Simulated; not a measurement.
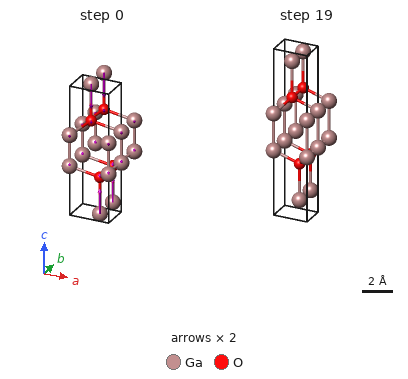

The structure of crystalline Ga₂O (a generated structure, set up in P-3m1) (coarse preliminary run) before (left) and after (right) a relaxation, at one scale. The purple arrows give the displacements (the part carried along by the change of the cell is left out), 2 times their true length.

The picture is a ball-and-stick view of the cell of the calculation, repeated 1 × 2 × 1 with one cell outlined, seen slightly off an axis.

All numbers below come from DFT PBE, scalar-relativistic, plane waves, PAW.

Input file:
```yaml
crystal:
  lattice:
    - [3.6270494248, 0.0, 0.0]
    - [-1.8135247124, 3.1411169427, 0.0]
    - [0.0, 0.0, 8.8843145299]
  atoms:
    - { symbol: Ga, position: [0.0, 0.0, 0.38] }
    - { symbol: Ga, position: [0.0, 0.0, 0.62] }
    - { symbol: Ga, position: [0.6666666667, 0.3333333333, 0.023] }
    - { symbol: Ga, position: [0.3333333333, 0.6666666667, 0.977] }
    - { symbol: O, position: [0.6666666667, 0.3333333333, 0.306] }
    - { symbol: O, position: [0.3333333333, 0.6666666667, 0.694] }
basis:
  ecutwfc: 420
kpoints:
  mp_grid: { grid: [6, 6, 2] }
hamiltonian:
  xc: pbe
scf:
  occupations: { method: gaussian, width: 0.1 }
output:
  forces: true
  stress: true
  eigenvalues: true
relax:
  adjacent_minimum: "off"
  f_tol: 0.05
  max_steps: 80
  cell: { stress_tol: 0.5 }
```

Run as
```bash
dft run input.yaml --threads 2 --pin off --max-ram 6144MiB --backend cpu --events-out ev --progress --plain --runs-dir out
```

Summarise the run.

Answer. The energy falls by 709 meV per atom in 16 accepted moves (19 points after the start). Largest force component: 5 eV/Å at the start, 0.049 eV/Å at the end. Pressure: 8.68 GPa at the start and 0.20 GPa at the end. The SCF was repeated 3 times at an unchanged geometry on a basis and grid sized afresh for the cell, which shifted the energy by 19.0 meV per atom at most. The largest moves relative to the cell, 0.87 Å, are those of Ga3 and Ga4. Ga3 goes along +c. Largest moves by element: Ga 0.87 Å, O 0.13 Å. The drawn cell changes as follows: a = b 3.627 → 3.108 Å (−14.3 %), c 8.884 → 11.449 Å (+28.9 %); the volume changes by −5.4 %. Among the contacts that change: Ga3–Ga4 2.134 → 2.887 Å, Ga1–Ga2 2.132 → 2.545 Å, Ga1–O5 2.195 → 1.973 Å, Ga3–O5 2.514 → 2.500 Å. Near contacts open: Ga3–Ga4 (2.13 → 2.89 Å). Bond angles that change, for instance: O6–Ga2–O6 111.4° → 103.9°, Ga2–O6–Ga2 111.4° → 103.9°, Ga1–Ga2–O6 107.4° → 114.6°. The space group stays P-3m1 (No. 164).

Limits of the set-up: without a dispersion correction the spacing of layers or molecules that only dispersion holds together is unreliable.

A run of the PBE cell relaxation behind this (6 atoms in its input) needed 33 s on 2 threads of Intel Xeon 6975P-C (Granite Rapids), with a peak memory of 0.43 GiB. The host was shared, so the time is rough. The program was a development build.
